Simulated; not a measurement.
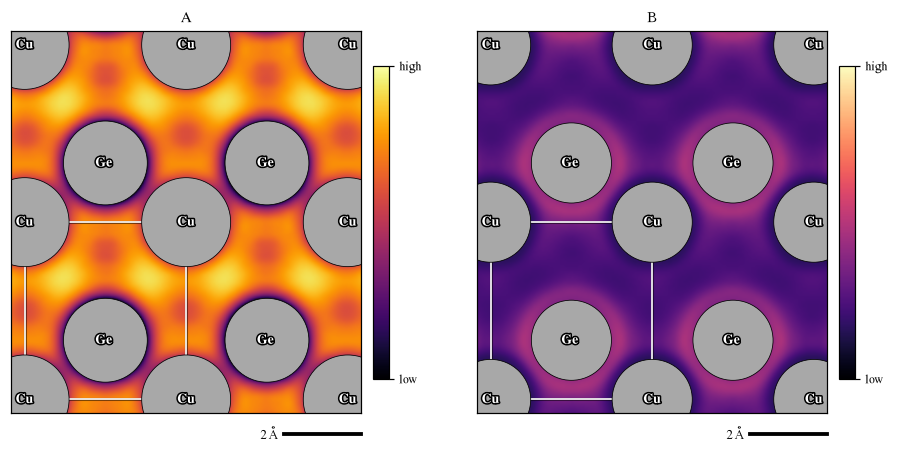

Cu$_{3}$Ge: 2 fields on the (010) plane of the conventional cell, with unlabelled colour scales. Grey discs cover the atomic cores.

Space group Pmmn; built by placing these elements on a known structure type; computed pressure about 3 GPa in this cell; computed without spin polarisation.

Method: DFT, PAW plane waves, PBE.

```
CELL_PARAMETERS angstrom
0.00000 4.16317 0.00000
5.29070 0.00000 0.00000
0.00000 0.00000 -4.56792
ATOMIC_POSITIONS crystal
Cu 0.50000 0.00000 0.33300
Cu 0.00000 0.50000 0.66700
Ge 0.00000 0.00000 0.66700
Ge 0.50000 0.50000 0.33300
Cu 0.00000 0.25000 0.16700
Cu 0.00000 0.75000 0.16700
Cu 0.50000 0.75000 0.83300
Cu 0.50000 0.25000 0.83300
```

Which field does each panel show? The fields are: electron localisation function and electrostatic potential energy of an electron.

Panel A: electrostatic potential energy of an electron (low next to the atoms, rising into the space between them). Panel B: electron localisation function. From the grid: Cu–Ge (2.58 Å): the ELF is about 0.35 at the midpoint.

The run behind this (8 atoms in its input) needed 80 s of wall time on one thread (processor not recorded). The program was a development build.
